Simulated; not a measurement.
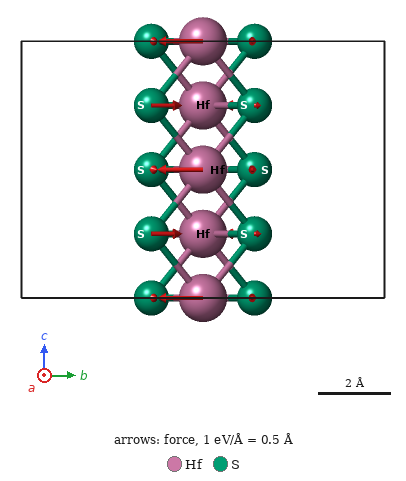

Starting geometry of a wire of composition HfS2 with the computed forces as red arrows. The picture is a ball-and-stick view of the 2 repeat of the cell, with the vacuum cut short, seen along the a axis.

Case: zigzag ribbon, 3 formula units a period.

Computed with an electronic-structure code, DFT PBEsol, scalar-relativistic, plane waves, PAW.

Input
```yaml
crystal:
  lattice:
    - [17.3, 0.0, 0.0]
    - [0.0, 12.2, 0.0]
    - [0.0, 0.0, 3.5977249515]
  atoms:
    - { symbol: Hf, position: [0.3199005085, 0.5, 0.0] }
    - { symbol: Hf, position: [0.5, 0.5, 0.5] }
    - { symbol: Hf, position: [0.6800994915, 0.5, 0.0] }
    - { symbol: S, position: [0.2598673446, 0.6184910404, 0.5] }
    - { symbol: S, position: [0.4399668362, 0.6184910404, 0.0] }
    - { symbol: S, position: [0.6200663277, 0.6184910404, 0.5] }
    - { symbol: S, position: [0.3799336723, 0.3815089596, 0.5] }
    - { symbol: S, position: [0.5600331638, 0.3815089596, 0.0] }
    - { symbol: S, position: [0.7401326554, 0.3815089596, 0.5] }
basis:
  ecutwfc: 420
kpoints:
  mp_grid: { grid: [1, 1, 15] }
hamiltonian:
  xc: pbesol
scf:
  occupations: { method: gaussian, width: 0.05 }
output:
  forces: true
  stress: true
  eigenvalues: true
  populations: true
  write_density: true
  write_potential: true
  elf: true
  volumetric_format: npy
relax:
  adjacent_minimum: "off"
  f_tol: 0.02
  max_steps: 45
  cell: { fix: [a, b, alpha, beta, gamma], stress_tol: 0.03 }
```

Run as
```bash
dft run input.yaml --threads 4 --pin off --max-ram 9216MiB --backend cpu --events-out ev --progress --plain --runs-dir out
```

Q: What follows when this structure is relaxed?

A: It isn't relaxed: the largest force vector, on Hf atoms, is 2.58 eV/Å. The final displacements follow the starting forces only in part (cosine between the two patterns 0.56). The largest moves relative to the layer's centre, 0.36 Å, are those of Hf1 and Hf3. By element the largest moves are Hf 0.36 Å, S 0.28 Å. Along the periodic axis the drawn cell goes c 7.195 → 7.074 Å (−1.7 %). Near-neighbour distances that change, for instance: Hf1–S4 2.531 → 2.408 Å, Hf1–S5 2.531 → 2.439 Å, Hf1–S7 2.531 → 2.575 Å, Hf2–S6 2.531 → 2.506 Å. Among the angles between lasting bonds that change: S4–Hf1–S7 180.0° → 161.0°, S4–Hf1–S5 90.6° → 106.6°, S4–Hf1–S4 90.6° → 94.5°. The energy falls by 0.886 eV per cell of the calculation in 5 accepted moves (6 points after the start). The largest force component goes from 2.6 to 0.005 eV/Å. At 1 point the geometry stayed and the basis and grid were re-selected for the new cell (energy shift of 0.5 meV per cell of the calculation at most each time). Cost: 84 s on 4 threads of Intel(R) Xeon(R) Platinum 8124M CPU @ 3.00GHz (Skylake/Cascade Lake), on a shared host, peak memory 1.7 GiB.
